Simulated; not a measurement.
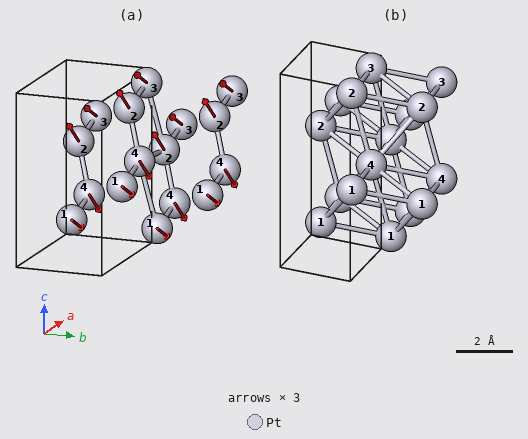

The structure of solid Pt (built on the iodine_64 type) (coarse preliminary run) before (left) and after (right) a relaxation, at one scale. The red arrows give the displacements (the part carried along by the change of the cell is left out), 3 times their true length.

The picture is a ball-and-stick view of the cell of the calculation, repeated 2 × 2 × 1 with one cell outlined, seen from a free direction.

Case: iodine type (Cmce, No. 64).

Level of theory: DFT r2SCAN, scalar-relativistic, plane waves, PAW. Set-up: plane-wave cutoff 500 eV; k-point mesh 6 × 6 × 4; occupations gaussian; smearing width 0.1 eV; no spin polarisation; cell and atoms relaxed; force threshold 0.04 eV/Å; at most 70 steps.

> What changed between the two?

The energy falls by 2594 meV per atom in 9 accepted moves (10 points after the start). The largest force component goes from 17 to 0.00087 eV/Å. The pressure goes from 63.81 to 0.01 GPa. At 1 point the geometry stayed and the basis and grid were re-selected for the new cell (energy shift of 0.6 meV per atom at most each time). The largest moves relative to the cell, 0.39 Å, are those of Pt1, Pt2, Pt3 and Pt4. Pt1 goes roughly along [−1 1 0]. Cell: a = b 3.177 → 2.773 Å (−12.7 %), c 7.146 → 7.936 Å (+11.1 %), γ 66.9° → 89.2°. Volume −8.1 %. Near-neighbour distances that change, for instance: Pt1–Pt3 1.975 → 2.780 Å, Pt1–Pt4 3.262 → 2.798 Å, Pt1–Pt3 (another image) 3.211 → 2.798 Å, Pt1–Pt1 3.177 → 2.773 Å. Bond angles that change, for instance: Pt3–Pt1–Pt4 105.2° → 91.1°, Pt3–Pt1–Pt4 167.0° → 180.0°, Pt3–Pt1–Pt4 169.5° → 180.0°. The space group (tolerance 0.01 Å) goes from Cmce (No. 64) to Fmmm (No. 69).

The r2SCAN cell relaxation behind this (4 atoms in its input) needed 93 s of wall time on one thread (processor not recorded). The program was a development build.
